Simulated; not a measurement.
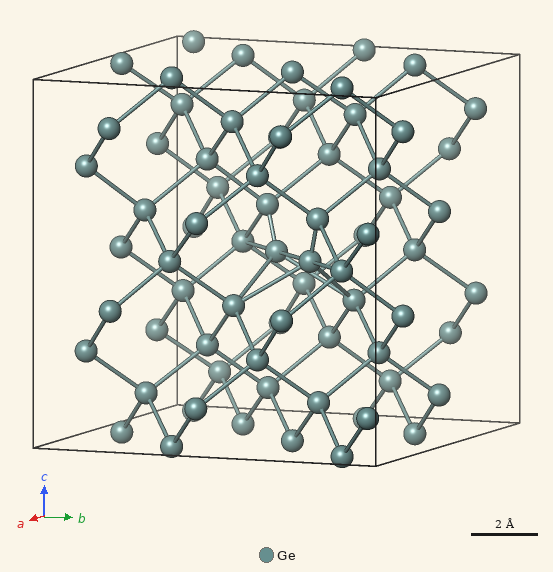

A defect cell of composition Ge65 (cell charge +2), before the relaxation. A ball-and-stick model of the cell of the calculation (origin shifted), seen slightly off an axis.

Computed with DFT, PBEsol, PAW, plane waves.

(plane-wave cutoff 420 eV; k-point mesh 1 × 1 × 1; mesh shifted by (0.25, 0.25, 0.25); no spin polarisation; atoms relaxed in a fixed cell; force threshold 0.03 eV/Å; at most 80 steps)

```xyz
65
Lattice="11.3512 0.0000 0.0000 0.0000 11.3512 0.0000 0.0000 0.0000 11.3512" Properties=species:S:1:pos:R:3 pbc="T T T"
Ge   11.3280   11.3426   11.3419
Ge    0.0141    0.0139    5.6595
Ge   11.3215    5.6425    0.0165
Ge    0.0091    5.6842    5.6639
Ge    5.6541   11.3501   11.3392
Ge    5.6804   11.3367    5.6917
Ge    5.6448    5.6490    0.0004
Ge    4.7276    4.7367    5.6816
Ge    1.3884    1.4482    1.4153
Ge    1.4548    1.4126    7.1022
Ge    1.3682    7.0907    1.4082
Ge    1.4226    7.1213    7.0741
Ge    7.0836    1.4078    1.4334
Ge    7.1296    1.3852    7.0708
Ge    7.1011    7.1285    1.4202
Ge    7.1154    7.1035    7.0693
Ge    2.8068    2.8196    0.0430
Ge    2.8229    2.8209    5.6730
Ge    2.8296    8.5227    0.0270
Ge    2.8227    8.5130    5.6896
Ge    8.4813    2.8402    0.0200
Ge    8.5227    2.7951    5.7186
Ge    8.5208    8.5054   11.3436
Ge    8.5091    8.4885    5.7004
Ge    4.2608    4.2594    1.4077
Ge    4.2877    4.2508    7.0511
Ge    4.2469    9.9255    1.4566
Ge    4.2733    9.9467    7.1070
Ge    9.9469    4.2569    1.4196
Ge    9.9321    4.2791    7.1233
Ge    9.9381    9.9504    1.4039
Ge    9.9095    9.9538    7.0736
Ge    2.8371   11.3277    2.8074
Ge    2.8274   11.3469    8.5425
Ge    2.8407    5.6952    2.8637
Ge    2.8130    5.6777    8.4905
Ge    8.5139    0.0222    2.8218
Ge    8.4813    0.0140    8.5156
Ge    8.4865    5.6877    2.8257
Ge    8.5101    5.6949    8.5001
Ge    4.2195    1.4273    4.2487
Ge    4.2536    1.4063    9.9870
Ge    4.2484    7.1047    4.2357
Ge    4.2493    7.1429    9.9563
Ge    9.9379    1.4188    4.2819
Ge    9.9367    1.3798    9.9065
Ge    9.9418    7.1014    4.2643
Ge    9.9388    7.0678    9.9356
Ge    0.0009    2.8702    2.8344
Ge   11.3364    2.8408    8.5383
Ge   11.3402    8.5039    2.8032
Ge   11.3498    8.4772    8.4688
Ge    5.6641    2.8394    2.8159
Ge    5.6640    2.8343    8.5381
Ge    5.6412    8.5145    2.8521
Ge    5.6647    8.5434    8.5176
Ge    1.4069    4.2545    4.2791
Ge    1.4350    4.2715    9.9256
Ge    1.4047    9.9516    4.2595
Ge    1.4344    9.9476    9.9439
Ge    7.0695    4.3012    4.2623
Ge    7.1021    4.2678    9.9293
Ge    7.1107    9.9299    4.2198
Ge    7.0919    9.9187    9.8967
Ge    6.6023    6.6371    5.6873
```

What does the optimiser find from here?

The atom that moves furthest is Ge8 (1.55 Å along [−1 −1 −3]). The lattice vectors keep their values. Some distances before and after: Ge8–Ge26 1.518 → 2.905 Å, Ge24–Ge65 2.658 → 3.904 Å, Ge26–Ge65 3.593 → 2.553 Å, Ge8–Ge53 3.562 → 2.600 Å. New near contacts form, among them: Ge26–Ge65 (3.59 → 2.55 Å). Near contacts open, among them: Ge8–Ge26 (1.52 → 2.91 Å). Among the angles between lasting bonds that change: Ge18–Ge8–Ge65 179.8° → 109.2°, Ge8–Ge65–Ge16 116.7° → 179.9°, Ge8–Ge18–Ge10 143.8° → 179.7°. The energy falls by 26.214 eV per cell of the calculation in 11 accepted moves (12 points after the start). Largest force component: 48 eV/Å at the start, 0.011 eV/Å at the end. The line search rejected the trial step at point 11 of the run, counted from 0.

The end point in the same view:

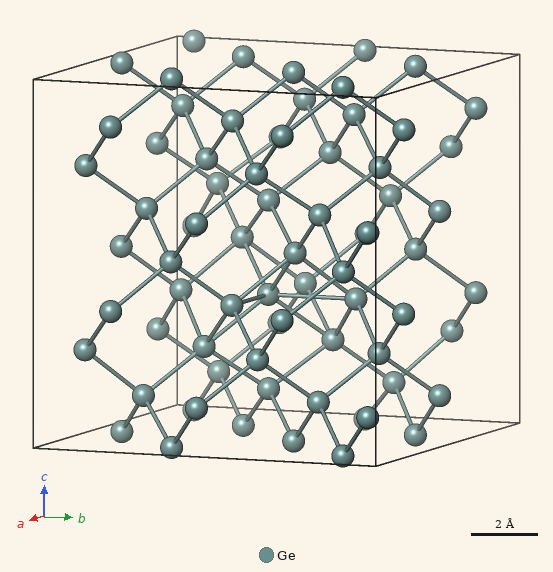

Limits of the set-up: the cell is charged, on a uniform background, and energies carry no finite-size correction.

Time and hardware: the PBEsol relaxation behind this (65 atoms in its input) took 10 s of wall time on one NVIDIA GB200 GPU, with 8 threads of Arm Neoverse V2. The command was `dft run in.yaml --threads 8 --pin off --max-ram 118750MiB --runs-dir r --events-out ev --progress --plain --backend cuda --devices 0, --max-vram 170GiB`. The host was shared, so the time is rough. The program was a development build.
